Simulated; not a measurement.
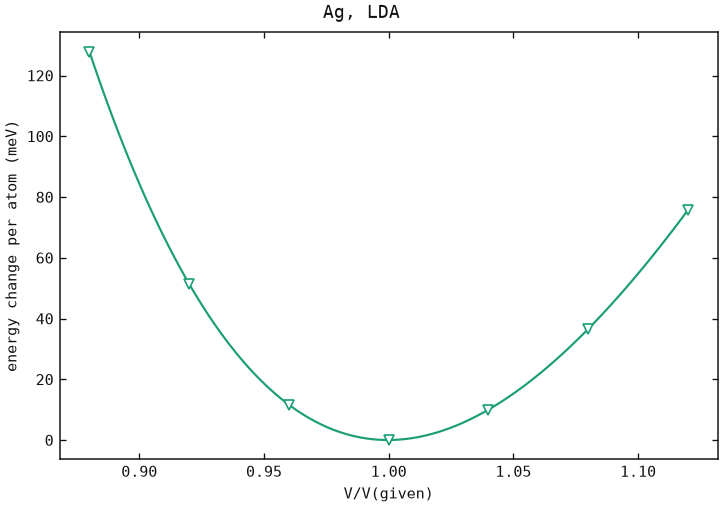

The figure shows the energy change per atom against V/V(given) for Ag, space group P6/mmm (No. 191).

Starting cell:
```
CELL_PARAMETERS angstrom
4.55594 0.00000 0.00000
-2.27797 3.94556 0.00000
0.00000 0.00000 2.72852
ATOMIC_POSITIONS crystal
Ag 0.00000 0.00000 0.00000
Ag 0.33333 0.66667 0.50000
Ag 0.66667 0.33333 0.50000
```

Calculation: plane-wave DFT, scalar-relativistic PAW made under PBE with cores redone for the functional, no dispersion; the given relaxed cell is scaled uniformly, energy at zero smearing counts from the unscaled cell, pressure at the given Fermi-Dirac smearing is positive in compression. Level: LDA, no spin polarisation.

- wave cutoff: 420 eV
- smearing width: 0.1 eV
- k mesh: 9×9×13

V(given) is 16.35 Å³/atom.

From this curve and the settings, what does the calculation give for the pressure at the same points?

The pressure falls from 24.09 GPa at V/V(given) 0.88 to −10.84 GPa at 1.12, and changes sign near 1.00.

```csv
V/V(given),pressure (GPa)
0.88,24.09
0.92,13.88
0.96,6.02
1.00,-0.01
1.04,-4.64
1.08,-8.17
1.12,-10.84
```

Cost: 7 timed runs behind this (inputs of 3 atoms) took 2.2 to 3.9 s of wall time each (median 2.5 s), on 2 threads of Arm Neoverse V2. The hosts were shared, so the times are rough. The program was a development build.
